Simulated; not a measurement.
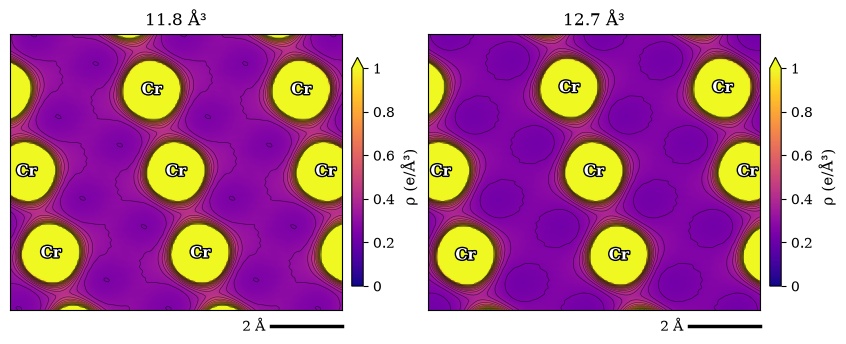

Cr. The valence pseudo-density of cells scaled evenly to different volumes (given per atom above each panel), on the (11̄0) plane of each (indices in the axes of the cell below), at one length scale and on one colour scale.

A generated structure, not necessarily the stable one; the program warned that a starting moment wasn't kept; spin-polarised, but the moments vanished.

Computed with an electronic-structure code, DFT, PBE, plane waves (420 eV) with PAW, scalar-relativistic.

The density is the valence pseudo-density of a PAW calculation; it isn't the true density close to the nuclei.

The largest cell:

```
Cr
1.0
    -1.77764    1.77754    1.22561
     1.77754   -1.77764    1.22561
     2.91687    2.91687   -1.22579
Cr
2
Direct
  0.99997 0.00003 0.00000
  0.75003 0.24997 0.50000
```

| volume (Å³/atom) | Cr–Cr contact in the plane (Å) | ρ at its midpoint (e/Å³) | 
| --- | --- | --- |
| 11.77 | 2.389 | 0.422 | 
| 12.24 | 2.421 | ? | 
| 12.71 | 2.451 | 0.382 | 

### Estimate the missing row, and compare with the calculation.

Over the known rows ln ρ falls by 1.61 per Å of Cr–Cr distance (the line through the two), which gives 0.401 e/Å³ at 2.421 Å; the calculation gives 0.402 e/Å³.

Timing: of two of the runs behind this (PBE equation of state; inputs of 2 atoms), the shorter took 2.7 min of wall time and the longer 2.8 min, on 2 threads of Intel Xeon Platinum 8259CL (Skylake/Cascade Lake). Launch command: `dft run input.yaml --threads 2 --pin off --max-ram 6144MiB --backend cpu --events-out ev --progress --plain --runs-dir out`. The hosts were shared, and the program was a development build.
